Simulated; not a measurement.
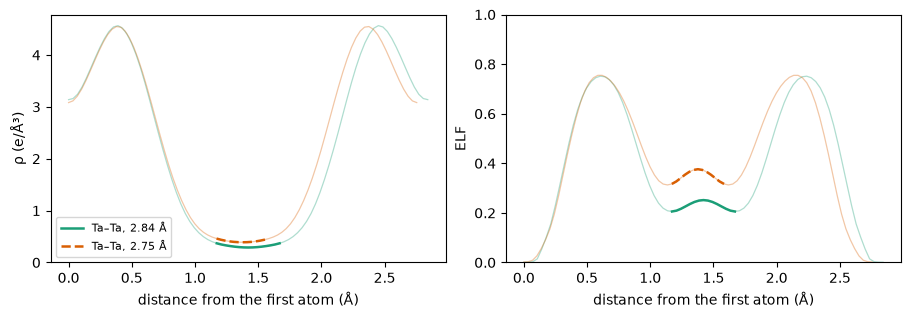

*Ta. Valence electron density and ELF along straight lines between neighbouring atoms. Thin, pale parts lie inside the atomic spheres.*

Space group P6/mmm; set up as Ta, omega (AlB2-type); a generated structure, not necessarily the stable one; a base cell at its own volume; computed without spin polarisation.

These are results of DFT, BLYP, plane waves (420 eV) with PAW, scalar-relativistic, not measurements.

In a PAW calculation such maps are meaningful between the atoms, not at the nuclei.

**What can be read from the curves?**

Ta–Ta (2.84 Å): ρ at the midpoint is about 0.29 e/Å³; the ELF is about 0.25 at the midpoint; no shared electron pair shows on this line.
Ta–Ta (2.75 Å): ρ is about 0.39 e/Å³ halfway; the ELF is about 0.40 at the midpoint.

The BLYP equation of state behind this (3 atoms in its input) needed 1.7 s on 2 threads of Intel Xeon 6975P-C (Granite Rapids). The host was shared with other jobs. The program was a development build.
